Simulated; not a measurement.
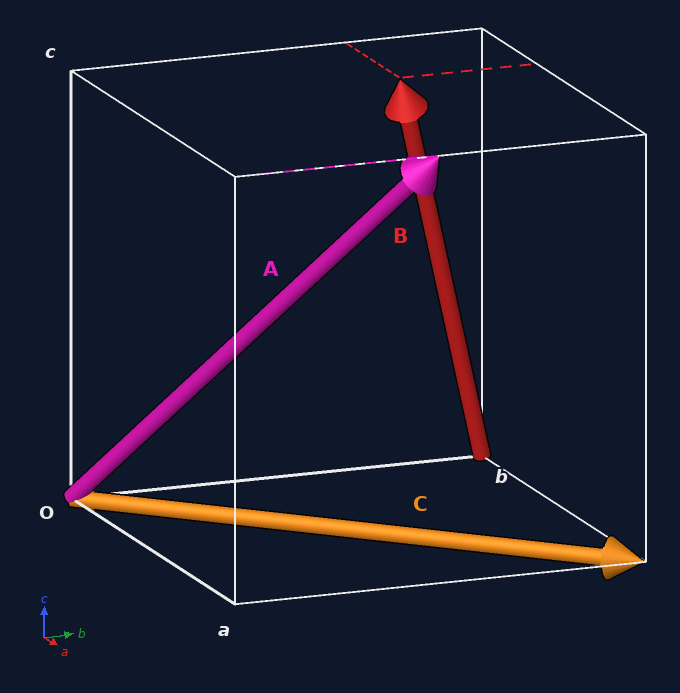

For Re, the end point of a relaxation with the program, DFT, RPBE, plane waves (420 eV) with PAW, scalar-relativistic; the starting structure was generated, so it need not be a known form of this composition: each arrow starts at a corner of the unit cell and ends on its surface; where a tip isn't a corner, dashed lines run from it parallel to the axes. Geometry calculated from the standardised cell; symmetry tolerance 0.002 Å.

a = 5.678 Å, b = 5.678 Å, c = 5.678 Å, α = 90.00°, β = 90.00°, γ = 90.00°.

> Index the directions.

Arrow A runs from (0, 0, 0) to (1, 1/2, 1), so [2 1 2]; Arrow B runs from (0, 1, 0) to (1/3, 2/3, 1), so [1 −1 3]; Arrow C runs from (0, 0, 0) to (1, 1, 0), so [1 1 0].

> How long is the vector ua + vb + wc in each case, and what angles do the directions make?

A 17.033 Å; B 18.831 Å; C 8.030 Å. A–B: 45.3°. A–C: 45.0°. B–C: 90.0°.

> In Fd-3m, No. 227, origin choice 1, how many directions are equivalent to A (Laue class m-3m, both senses counted)?

24.

Time and hardware: the RPBE relaxation behind this (2 atoms in its input) took 4.8 s of wall time on 2 threads (processor not recorded). The program was a development build.
